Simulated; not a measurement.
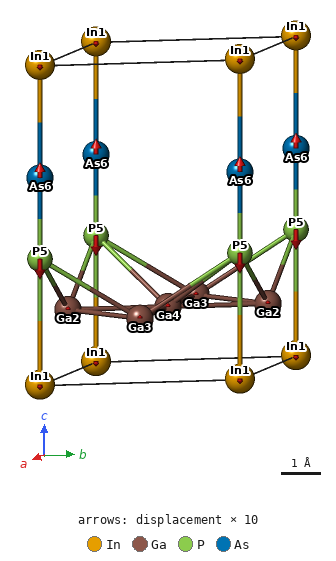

A relaxation of solid InGa₃AsP (a generated structure, set up in P6mm). The starting structure is drawn; red arrows show the displacements (the part carried along by the change of the cell is left out), 10 times their true length.

A ball-and-stick model of the cell of the calculation, seen slightly off an axis.

Level of theory: DFT PBE, scalar-relativistic, plane waves, PAW. (plane-wave cutoff 420 eV; k-point mesh 12 × 12 × 6; occupations gaussian; smearing width 0.1 eV; no spin polarisation; cell and atoms relaxed; force threshold 0.01 eV/Å; at most 80 steps)

Describe the change and its energy.

The atom that moves furthest relative to the cell is P5 (0.054 Å along −c). By element the largest moves are P 0.054 Å, As 0.042 Å, In 0.015 Å, Ga 0.009 Å. The drawn cell changes as follows: a = b 5.336 → 5.362 Å (+0.5 %), c 8.330 → 8.002 Å (−3.9 %); the volume changes by −3.0 %. Near-neighbour distances that change, for instance: In1–As6 2.945 → 2.772 Å, In1–P5 3.275 → 3.107 Å, Ga2–P5 3.125 → 3.072 Å, P5–As6 2.110 → 2.123 Å. The space group stays P6mm (No. 183). After 3 accepted moves (5 points after the start) the energy has fallen by 5.8 meV per atom. The largest force component goes from 0.14 to 0.0074 eV/Å. Pressure: −0.31 GPa at the start and 0.02 GPa at the end. The line search rejected the trial step at point 2 of the run, counted from 0. At 1 point the geometry stayed and the basis and grid were re-selected for the new cell (energy shift of 0.1 meV per atom at most each time). The run took 13 min on 1 thread of Intel(R) Xeon(R) Processor @ 2.50GHz (Skylake/Cascade Lake) (shared host), peak memory 0.82 GiB.
